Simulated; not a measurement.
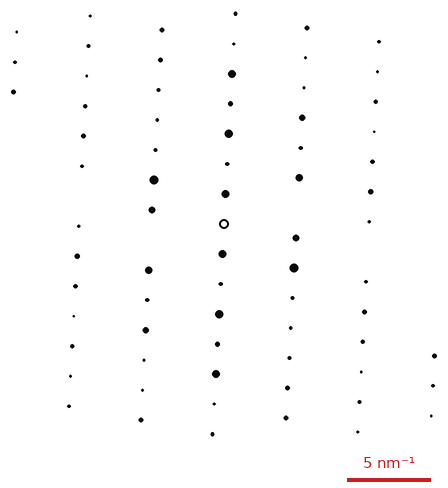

Simulated selected-area electron diffraction pattern (100 kV, kinematic approximation, thin crystal, B = 0.8 Å² for all atoms).

It belongs to Ir, space group R-3m (No. 166), a = 6.996 Å, c = 16.557 Å (hexagonal axes). Structure: the end point of a relaxation with the program, DFT PBEsol, scalar-relativistic, plane waves, PAW; the starting structure was generated, so it need not be a known form of this composition.

Measure the pattern against the scale bar and name the zone.

The spots form an oblique net whose two shortest vectors correspond to d = 5.52 Å and 2.27 Å, 82.1° apart. They index as 0 0 3 and 1 -3 1, so the zone axis is [310] (or an equivalent direction of <310>). The zone [101] gives nearly the same net, so geometry alone does not settle it; this pattern was computed for [310].

Which reflections of this zone are missing, and why?

The lattice centring (R) removes all reflections that break −h + k + l = 3n; reflections such as 1 -3 -2, 2 -6 2 are allowed by the space group alone, but for these atoms absent or too weak to see.

Timing: the PBEsol cell relaxation behind this (12 atoms in its input) took 1.7 min (wall time) on 4 threads (processor not recorded). The program was a development build.
